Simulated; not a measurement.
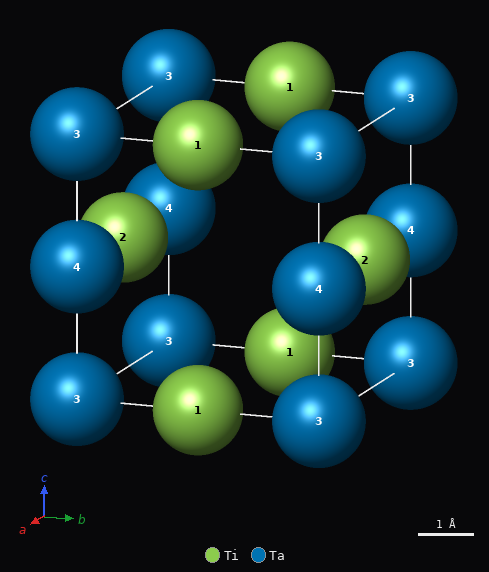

This is the input geometry for a relaxation of solid TaTi (built on the random type). The picture is a spheres-only view of the cell of the calculation, seen slightly off an axis.

Case: random cell with space group P4_2/mmc (No. 131).

The calculation used DFT PBE, scalar-relativistic, plane waves, PAW.

Input
```yaml
crystal:
  lattice:
    - [4.7453031281, 0.0, 0.0]
    - [0.0, 4.7453031281, 0.0]
    - [0.0, 0.0, 5.0092668857]
  atoms:
    - { symbol: Ti, position: [0.0, 0.5, 0.0] }
    - { symbol: Ti, position: [0.5, 0.0, 0.5] }
    - { symbol: Ta, position: [0.0, 0.0, 0.0] }
    - { symbol: Ta, position: [0.0, 0.0, 0.5] }
basis:
  ecutwfc: 420
kpoints:
  mp_grid: { grid: [10, 10, 8] }
hamiltonian:
  xc: pbe
scf:
  occupations: { method: gaussian, width: 0.1 }
output:
  forces: true
  stress: true
  eigenvalues: true
relax:
  adjacent_minimum: "off"
  f_tol: 0.01
  max_steps: 80
  cell: { stress_tol: 0.05 }
```

Predict the outcome.

The atoms keep their places relative to the cell (all moves are under 0.005 Å). Cell: a = b 4.745 → 4.786 Å (+0.9 %), c 5.009 → 5.004 Å (−0.1 %). Volume +1.6 %. Some distances before and after: Ti1–Ta3 2.373 → 2.393 Å. The space group stays P4_2/mmc (No. 131). Over 3 accepted moves (4 points after the start) the energy falls by 6.8 meV per cell of the calculation. All forces vanish by symmetry, so only the cell relaxes. Pressure: 0.88 GPa at the start and 0.00 GPa at the end. At 1 point the geometry stayed and the basis and grid were re-selected for the new cell (energy shift of 0.3 meV per cell of the calculation at most each time).

Final geometry:

```xyz
4
Lattice="4.7864 0.0000 0.0000 0.0000 4.7864 0.0000 0.0000 0.0000 5.0041" Properties=species:S:1:pos:R:3 pbc="T T T"
Ti    0.0000    2.3932    0.0000
Ti    2.3932    4.7864    2.5021
Ta    4.7864    0.0000    0.0000
Ta    4.7864    4.7864    2.5021
```

The end point in the same view:

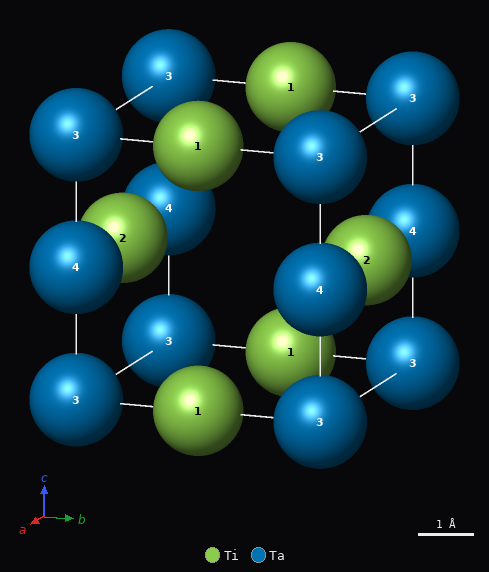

Time and hardware: the PBE cell relaxation behind this (4 atoms in its input) took 94 s of wall time on one thread (processor not recorded). The program was a development build.
